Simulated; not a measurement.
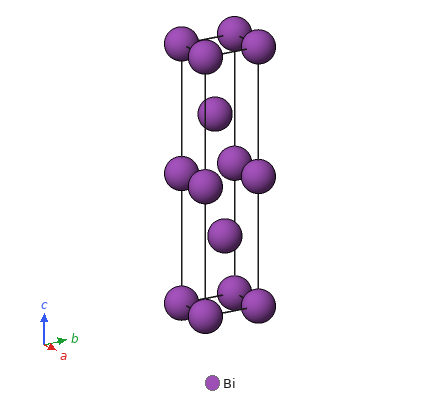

The structure; the drawing may span several cells.

Structure (in its standard cell), the input geometry of an electronic-structure calculation (not necessarily at equilibrium); the starting structure was generated, so it need not be a known form of this composition:

```cif
data_structure
_symmetry_space_group_name_H-M 'P6_3/mmc'
_symmetry_Int_Tables_number 194
_cell_length_a 3.5467
_cell_length_b 3.5467
_cell_length_c 11.8744
_cell_angle_alpha 90.000
_cell_angle_beta 90.000
_cell_angle_gamma 120.000
_cell_volume 129.36
loop_
_atom_site_label
_atom_site_type_symbol
_atom_site_symmetry_multiplicity
_atom_site_Wyckoff_symbol
_atom_site_fract_x
_atom_site_fract_y
_atom_site_fract_z
_atom_site_occupancy
Bi1 Bi 2 a 0.00000 0.00000 0.00000 1
Bi2 Bi 2 c 0.33333 0.66667 0.25000 1
```

Question: Predict the [210] zone-axis pattern (120 kV, kinematic, B = 1 Å²).

Answer: The spots form a rectangular net whose two shortest vectors correspond to d = 2.97 Å and 1.77 Å, 90.0° apart. They are 0 0 4 and 1 -2 0. The pattern has symmetry 2mm. A glide plane extinguishes reflections such as 1 -2 -1, 1 -2 1, 1 -2 -3; a screw axis and a glide plane both extinguish reflections such as 0 0 1, 0 0 3, 0 0 5; reflections such as 0 0 2, 0 0 6, 1 -2 -2 are allowed by the space group alone, but for these atoms absent or too weak to see.

Strongest reflections with d > 0.80 Å, one of each family (|F|² from tabulated Gaussian fits of the electron scattering factors, times a small damping for the curvature of the Ewald sphere):

```tsv
hkl	d (Å)	I (strongest = 100)
0 0 4	2.969	100
1 -2 0	1.773	41
1 -2 4	1.522	29
0 0 8	1.484	27
1 -2 8	1.138	13
0 0 12	0.990	8
```

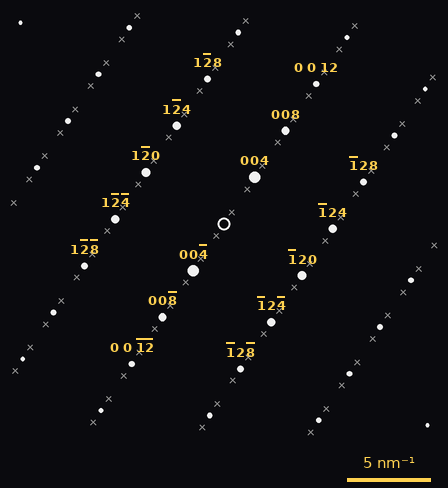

Calculated pattern, seen from the source side with [210] pointing towards the source; crosses mark the places of extinct reflections.

Timing: the run behind this (4 atoms in its input) took 6 s (wall time) on 2 threads (processor not recorded). The program was a development build.
